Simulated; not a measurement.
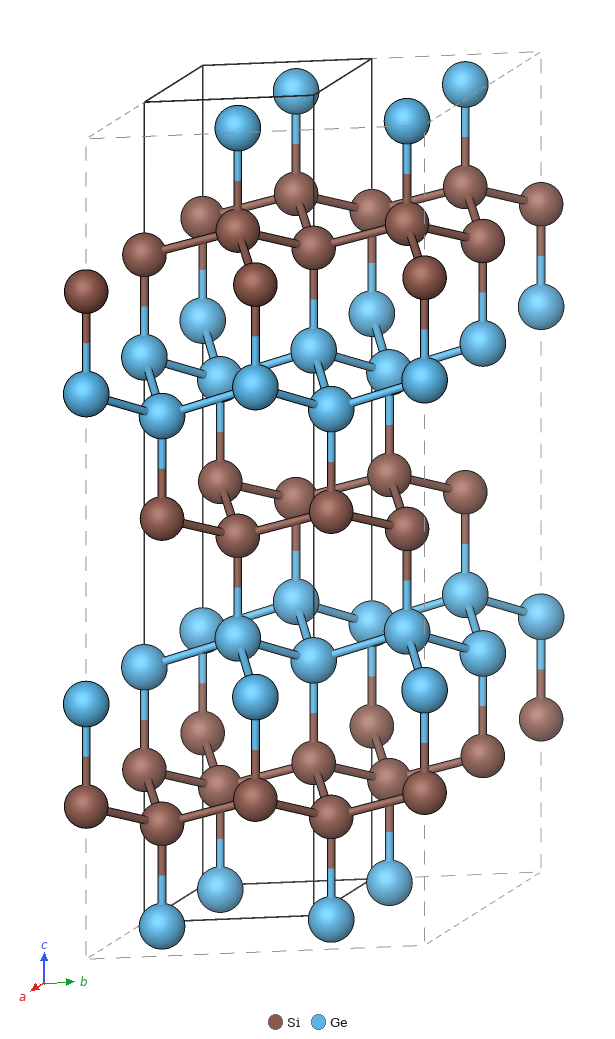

Drawn in the ball-and-stick manner and seen slightly off an axis. The picture spans 2×2×1 cells, one conventional unit cell being drawn with solid lines.

SiGe, space group R-3m (No. 166), a = 3.93 Å, b = 3.93 Å, c = 19.23 Å, α = 90.00°, β = 90.00°, γ = 120.00°.

Theory: G0W0 on HSE06, plane waves, PAW. Numerical settings: a kinetic-energy cutoff of 420 eV, k-points about 0.47 Å⁻¹ apart, no spin polarisation.

### Metal or not?

A semiconductor with a GW gap of 1.23 eV on the k-mesh; by the Kohn–Sham levels that the GW step starts from, with a gap of 1.14 eV, indirect; the smallest direct gap is 1.25 eV.

The structure comes from a structure type filled with these elements by a generator (whether the compound takes this form wasn't checked). Earlier steps of the study may have refined or changed the cell and positions. A calculation with the program used it as input.

Run time: the run behind this (4 atoms in its input) took 9.5 min on 2 threads of Arm Neoverse V1, with a peak memory of 1.6 GiB. The host was shared with other jobs. The program was a development build.
